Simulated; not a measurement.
**Band-structure calculation, with input and output: Co**

System: Co (Fd-3m, 2 atoms in the cell).
Method: DFT, PBE, PAW with the program's default frozen-core files, scalar-relativistic, spin-polarised.

Its volume is 0.43 times that of the source entry. It belongs to a series of runs on one base structure; here: volume scaled by 0.43, PAW files.

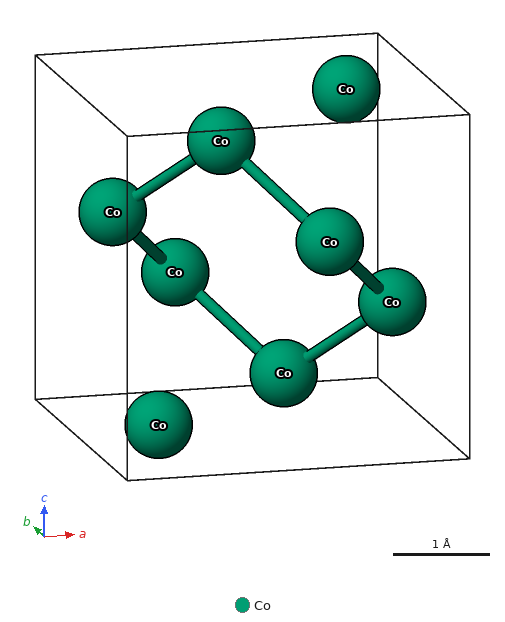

**Figure 1.** The structure (ball-and-stick view of the cell 4 times as large as that of the calculation, set on its symmetry axes, seen slightly off an axis).

**Summary**

```tsv
quantity	value
outcome	converged
space group (tolerance 0.01 Å)	Fd-3m (227)
electrons treated	34
free energy	−10231.8879 eV
Fermi energy	34.987 eV
net moment of the cell	0.00 μB
integrated absolute moment	0.00 μB
pressure	713.02 GPa
electronic character	metal
largest force (length of the vector)	under 0.001 eV/Å
hardware	1 thread of Arm Neoverse V1, 24 GiB of memory available, shared host
wall time	11 s
peak memory	0.34 GiB
```

**Notes**

Warnings of the run: starting moments were lost or changed. The cell is under a pressure of 713 GPa at this level, so it is not at its volume of zero pressure.

**Input file**
```yaml
crystal:
  lattice:
    - [0.0, 1.8638915725, 1.8638915725]
    - [1.8638915725, 0.0, 1.8638915725]
    - [1.8638915725, 1.8638915725, 0.0]
  atoms:
    - { symbol: Co, position: [-0.125, -0.125, -0.125], spin: 1.7 }
    - { symbol: Co, position: [0.125, 0.125, 0.125], spin: 1.7 }
magnetization:
  spin_polarized: true
kpoints:
  mp_grid: { grid: [15, 15, 15] }
  band_path:
    path:
      - [0.0, 0.0, 0.0]
      - [0.5, 0.0, 0.5]
      - [0.625, 0.25, 0.625]
      - [0.375, 0.375, 0.75]
      - [0.0, 0.0, 0.0]
      - [0.5, 0.5, 0.5]
      - [0.5, 0.25, 0.75]
      - [0.5, 0.0, 0.5]
    npoints: 8
scf:
  occupations: { method: fermi_dirac, width: 0.05 }
hamiltonian:
  xc: pbe
  pseudopotentials: { kind: paw }
output:
  forces: true
  stress: true
  eigenvalues: true
  populations: true
  dos: { projected: true, de: 0.2, e_range: [-14, 8] }
  write_density: true
  write_potential: true
  elf: true
  volumetric_format: npy
```

Launch command:
```bash
dft run input.yaml --threads 1 --pin off --max-ram 3072MiB --backend cpu --events-out ev --progress --plain --runs-dir out
```

**Log**
```
Engine: dft, aarch64-unknown-linux-gnu
Pseudopotentials: kind: paw
Pseudopotential: Co, paw, valence charge 17, recommended cutoff 420 eV (normal), Co.paw
Functional definition: PBE
  parameter kappa = 0.804
  parameter beta = 0.06672455060314922
  exchange = pbe_x(kappa = kappa, mu = beta*pi^2/3)
  correlation = pbe_c(beta = beta)
Crystal: 2 atoms, lattice volume = 12.951 Å³
Basis set: ecut = 420 eV, 259 PW (Γ), exchange–correlation on 36×36×36 points (8 copies of the dense FFT grid, shifted against one another)
Bands: 23, of which v1, the nominal top of the filled ones, is band 17 counted from 1 (16 counted from 0)
Symmetry: 48 space group operations
Space group: Fd-3m (ITA 227), of the structure as read, at distance tolerance 2.3e-5 Å
Magnetic group: BNS 227.128 (UNI 1630), of the structure as read, at distance tolerance 2.3e-5 Å
k-points: 120 of 3375
Non-local potential: Co, projectors of the file, l = 0: 3, l = 1: 2, l = 2: 3, l = 3: 1
PAW form: soft (Blöchl's): semilocal exchange-correlation on the pseudo side does not see the compensation charge
PAW one-centre angular grid: Co, 590 points (default); XC on 64 Gauss nodes
Initial density: superposition of atomic densities (chi_scale 0.1, normalization cell)
Starting moments: Σ|m| = 3.4 μB on 2 of 2 sites
Initial wavefunctions: pseudopotential atomic-orbital guess
Functional: x = pbe(κ = 0.804, μ = 0.2195149727645171), c = pbe(β = 0.06672455060314922)
iter 1 solved again at ethr=6.46e-4 eV; its pass at ethr=3.10e-3 eV (dr2=2.20e-1 eV) is discarded
SCF iter   1: F=—  HF=-10206.463359 eV  |F-HF|=—  |Δ(HF+E_count)|=         —  Δρ=2.96e-1 (↑2.96e-1 ↓2.96e-1)  dr2=2.21e-1  dr2_m=1.02e1  M=0.191 μB ∫|m|=0.193 μB  β_m=0.30  ethr=6.46e-4  ⟨swp⟩=1.0  Hψ=33311  notcnv=0
Mixer restart at iter 1: flushing history
preconditioner: auto → none  [metal: Δε(μ)=0.029 eV  Ē_g=13.454 eV  σ=0.050 eV  W_gap=0.14  n_scr=8 (ndim 8)  ℏωp=43.8 eV  f_vac=0.000  D(μ)=0.81/eV (n_scr^D=8)  sad-step TF]
SCF iter   2: F=—  HF=-10215.408316 eV  |F-HF|=—  |Δ(HF+E_count)|=    8.94e0  Δρ=2.52e-1 (↑1.73e-1 ↓2.52e-1)  dr2=4.48e-1  dr2_m=5.23e0  M=0.145 μB ∫|m|=0.145 μB  β_m=0.65  ethr=6.46e-4  ⟨swp⟩=2.6  Hψ=9396  notcnv=0
SCF iter   3: F=—  HF=-10233.420332 eV  |F-HF|=—  |Δ(HF+E_count)|=    1.80e1  Δρ=1.41e-1 (↑1.41e-1 ↓1.04e-1)  dr2=3.76e0  dr2_m=4.79e-2  M=0.033 μB ∫|m|=0.034 μB  β_m=0.51  ethr=6.46e-4  ⟨swp⟩=4.4  Hψ=16314  notcnv=0  defer=23
SCF iter   4: F=—  HF=-10231.851872 eV  |F-HF|=—  |Δ(HF+E_count)|=    1.57e0  Δρ=1.40e-2 (↑1.03e-2 ↓1.40e-2)  dr2=5.39e-2  dr2_m=6.90e-4  M=0.007 μB ∫|m|=0.008 μB  β_m=0.64  ethr=6.46e-4  ⟨swp⟩=3.3  Hψ=14048  notcnv=0  defer=229
SCF iter   5: F=—  HF=-10231.891552 eV  |F-HF|=—  |Δ(HF+E_count)|=   3.97e-2  Δρ=7.03e-3 (↑7.03e-3 ↓6.75e-3)  dr2=1.33e-2  dr2_m=1.53e-5  M=0.000 μB ∫|m|=0.001 μB  β_m=0.79  ethr=1.59e-4  ⟨swp⟩=2.1  Hψ=7490  notcnv=0  defer=208
SCF iter   6: F=—  HF=-10231.888091 eV  |F-HF|=—  |Δ(HF+E_count)|=   3.46e-3  Δρ=6.28e-4 (↑4.86e-4 ↓6.28e-4)  dr2=9.20e-5  dr2_m=8.63e-7  M=0.000 μB ∫|m|=0.000 μB  β_m=0.86  ethr=3.92e-5  ⟨swp⟩=2.0  Hψ=8621  notcnv=0  defer=208
SCF iter   7: F=—  HF=-10231.887910 eV  |F-HF|=—  |Δ(HF+E_count)|=   1.81e-4  Δρ=1.21e-4 (↑1.21e-4 ↓9.85e-5)  dr2=1.74e-6  dr2_m=1.92e-8  M=0.000 μB ∫|m|=0.000 μB  β_m=0.93  ethr=2.71e-7  ⟨swp⟩=2.0  Hψ=9537  notcnv=0  defer=208
SCF iter   8: F=—  HF=-10231.887910 eV  |F-HF|=—  |Δ(HF+E_count)|=   3.53e-7  Δρ=3.52e-5 (↑3.52e-5 ↓3.43e-5)  dr2=1.78e-7  dr2_m=3.71e-11  M=-0.000 μB ∫|m|=0.000 μB  β_m=0.83  ethr=5.12e-9  ⟨swp⟩=2.1  Hψ=9338  notcnv=0  defer=208
SCF iter   9: F=-10231.887910 eV  HF=-10231.887910 eV  |F-HF|=5.42e-9  |Δ(HF+E_count)|=   5.21e-8  Δρ=8.12e-6 (↑8.12e-6 ↓7.71e-6)  dr2=7.36e-9  dr2_m=9.00e-12  M=-0.000 μB ∫|m|=0.000 μB  ethr=2.94e-10  ⟨swp⟩=11.3  Hψ=39719  notcnv=0
SCF 1 converged in 9 iterations: F = -10231.887910 eV  dr2 = 7.36e-9
  greatest PAW one-centre occupation: 1.010 electrons in one spin orbital (limit 2), on the Co atom at site 1 (counted from 0), in its partial waves of l = 1
WARN: the starting moments were not kept: the SCF closed with an absolute magnetisation of 1.0e-6 μB, where they sum to 3.4 μB in size (2 sites). That is at most 0.1 of that sum. Measured as dr2_m measures the in/out step, that magnetisation stands 3.2e-13 eV from none, at or under the dr2_threshold of 1.0e-7 eV: it is no larger than a step whose dr2_m would equal this threshold. The system may hold no moment; this SCF shows only that its start led to no more than that. To try another start: raise the starting moments (crystal.atoms[].spin, magnetization.per_species, magnetization.initial_magnetization, or on a non-collinear deck that types none of these the spinor_matrix: blocks that start its atoms; where the total moment is fixed, keep their sum and leave initial_magnetization as it is; typed ones take the place of any that the run laid by itself, positive ones on a crystal's lanthanoids without a Hubbard term where scf.initial_density.shell_occupations: [] is typed) or, if the notice of its spin-set hold's release reads "site moments contracting" or "site moments show no strong build", lengthen the hold (scf.mixing.spin_hold: { on: { confirm: 4 } }). Each may lead to a state that holds a moment. A second SCF, from the converged charge density, with the starting moments and any scf.initial_density.shell_occupations laid on it anew, would have followed, and was not run: the deck does not ask for one (magnetization.retry_lost_moments is false, the default). To let it run, set magnetization.retry_lost_moments: true and run the deck again, where that key's refused combinations let it; where memory then withholds it, that run's warning says so.
NSCF: frozen V_eff on 57 k-points
SCF converged after 9 iterations
Magnetization: -0.0000 μB (17.0000 up, 17.0000 down)
Absolute magnetization: 0.0000 μB (∫|ρ↑−ρ↓|, with the PAW one-centre terms)
Spin contamination: 0.0000 ħ² per cell (⟨S²⟩ above its minimum at these occupations)
Per-site moments (μB) at R_I (Å): [(1.9996749803810654e-7, 0.6658481988199489), (1.9996749788870142e-7, 0.6658481988199489)]
Free energy (F): -10231.887910 eV
Harris-Foulkes:  -10231.887910 eV  (|F-HF|=5.42e-9)
Internal energy: -10231.877465 eV  (E = F + TS)
E sigma→0 (E₀):  -10231.882687 eV
Entropy (-TS):   -0.010445 eV (-5.222 meV/atom)
Fermi energy:    34.986578 eV
--- Per-component energies (eV) ---
  E_band       = -52.150279
  E_kinetic    = 964.382645
  E_local      = -5034.318646  (includes V_loc(G=0)·N_el)
  E_nonlocal   = 1013.165296
  E_hartree    = 2273.070836
  E_xc         = -328.070932
  E_vxc        = -424.503750  (∫ρ·V_xc dr)
  E_paw        = -3106.573784  (= ΣΔE_a)
  E_vpaw       = -1117.010797  (= ΣTr[D̂ρ^β])
  E_aug_tail   = 0.000084  (compensation charges beyond the density's cutoff)
  E_ewald      = -6013.532964
  E_smearing   = -0.010445  (= −TS)
  E_closure    = 0.000000  (closes the sum)
  Σ components = -10231.887910   (vs F -10231.887910, Δ=0.00e0)
--- Forces (eV/Å), atoms counted from 1 ---
  atom   1  Co     0.00000000    -0.00000000    -0.00000000
  atom   2  Co     0.00000000    -0.00000000     0.00000000
  max |Σ_I F_I| component: 1.39e-16 eV/Å
--- Stress (GPa, compression-positive) ---
      713.023818       0.000000      -0.000000
       -0.000000     713.023818      -0.000000
       -0.000000       0.000000     713.023818
  P = ⅓ Tr σ = 713.0238 GPa (7130.238 kbar)
--- Band table (eV; the first three rows and the last of 240) ---
  k-point 0 ↑: bands = ["-64.6720", "-61.3380", "-28.3051", "-28.3051", "-28.3051", "-24.9342", "-24.9342", "-24.9342", "22.2087", "25.5330", "25.5330", "27.7018", "27.7018", "27.7018", "32.1993", "32.1993", "32.1993", "36.1334", "36.1334", "54.7395", "54.8213", "54.8213", "54.8213"]
  k-point 1 ↑: bands = ["-64.6385", "-61.3597", "-28.3285", "-28.3285", "-28.3064", "-24.9247", "-24.9081", "-24.9081", "22.3725", "25.4589", "25.4589", "27.6981", "27.8343", "27.8343", "32.0742", "32.1627", "32.1627", "36.1336", "36.1336", "52.5495", "54.7371", "54.7371", "56.2595"]
  k-point 2 ↑: bands = ["-64.5413", "-61.4233", "-28.3928", "-28.3928", "-28.3114", "-24.8962", "-24.8362", "-24.8362", "22.8338", "25.3146", "25.3146", "27.7236", "28.1159", "28.1159", "31.7096", "32.0959", "32.0959", "36.1259", "36.1259", "50.3320", "54.5397", "54.5397", "55.3969"]
  k-point 119 ↓: bands = ["-62.9369", "-62.7056", "-29.3368", "-29.2443", "-26.6401", "-26.2505", "-23.9295", "-23.8609", "23.2848", "23.5217", "27.7868", "28.6759", "29.7761", "30.1872", "31.3987", "31.8166", "36.3826", "36.5300", "38.6389", "40.0337", "40.8753", "42.3023", "57.9898"]
--- Löwdin populations: 2 sites ---
  site symbol       q [e]    m [muB]
     0     Co     16.8854    -0.0000
     1     Co     16.8854    -0.0000
  spilling = 0.006740 (of n_electrons = 34.000000)
```

**File populations.tsv**
```
# site	symbol	l	j	q_up	q_dn
# orbitals = lowdin
# n_electrons = 34.000000
# spilling = 0.006740
0	Co	0_3S	-	0.967368	0.967368
0	Co	0_4S	-	0.456763	0.456764
0	Co	1_3P	-	2.988562	2.988562
0	Co	2_3D	-	4.030018	4.030018
1	Co	0_3S	-	0.967368	0.967368
1	Co	0_4S	-	0.456763	0.456764
1	Co	1_3P	-	2.988562	2.988562
1	Co	2_3D	-	4.030018	4.030018
```

**File rho_z.tsv**
```
# z_ang	rho[e/angstrom^3]	rho_spin[e/angstrom^3]
# format = dft-planar-average/11
# lattice	0.000000000	1.863891573	1.863891573
# lattice	1.863891573	0.000000000	1.863891573
# lattice	1.863891573	1.863891573	0.000000000
# sites	2
# site	27	-0.465972893	-0.465972893	-0.465972893
# site	27	0.465972893	0.465972893	0.465972893
0.000000	4.493418e0	9.162862e-8
0.146441	4.601165e0	1.399493e-8
0.292882	4.614338e0	-1.230639e-7
0.439323	4.075311e0	-1.736247e-7
0.585765	3.048676e0	-1.387681e-7
0.732206	2.001943e0	-1.250353e-7
0.878647	1.258732e0	-1.884300e-7
1.025088	8.411659e-1	-3.007305e-7
1.171529	6.456140e-1	-4.010154e-7
1.317970	5.889671e-1	-4.401353e-7
1.464412	6.456140e-1	-4.010154e-7
1.610853	8.411659e-1	-3.007305e-7
1.757294	1.258732e0	-1.884300e-7
1.903735	2.001943e0	-1.250353e-7
2.050176	3.048676e0	-1.387681e-7
2.196617	4.075311e0	-1.736247e-7
2.343058	4.614338e0	-1.230639e-7
2.489500	4.601165e0	1.399493e-8
```

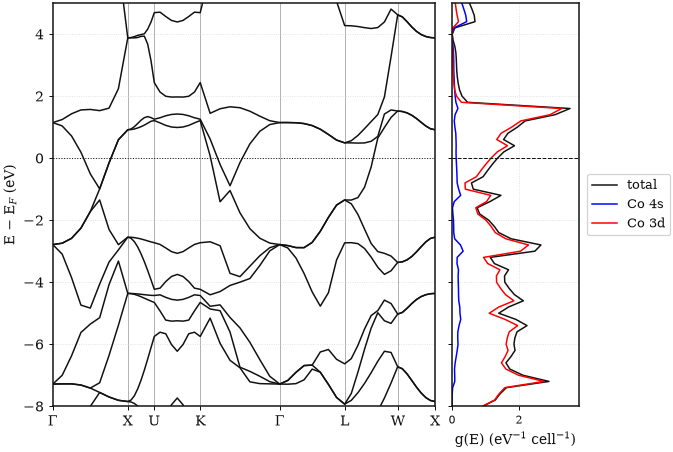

**Figure 2.** Band structure along Γ–X–U–K–Γ–L–W–X and density of states (projected on Löwdin-orthogonalised atomic shells), with energies from the Fermi level. Bands cross the Fermi level: a metal at this level of theory.

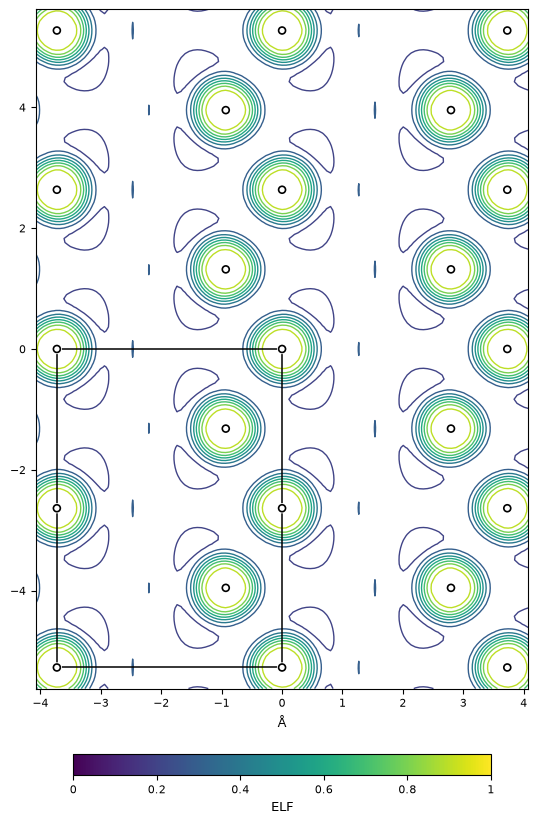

**Figure 3.** ELF on the (101) plane of the conventional cell. Circles mark the nuclei in the plane (Co). Atoms in the plane: Co. Co–Co (1.61 Å): the ELF is about 0.20 at the midpoint; no localised pair between them. The strong features right at Co lie inside the PAW spheres (semicore, d or f shells) and say nothing about bonding. The fields are those of the smooth PAW valence density.
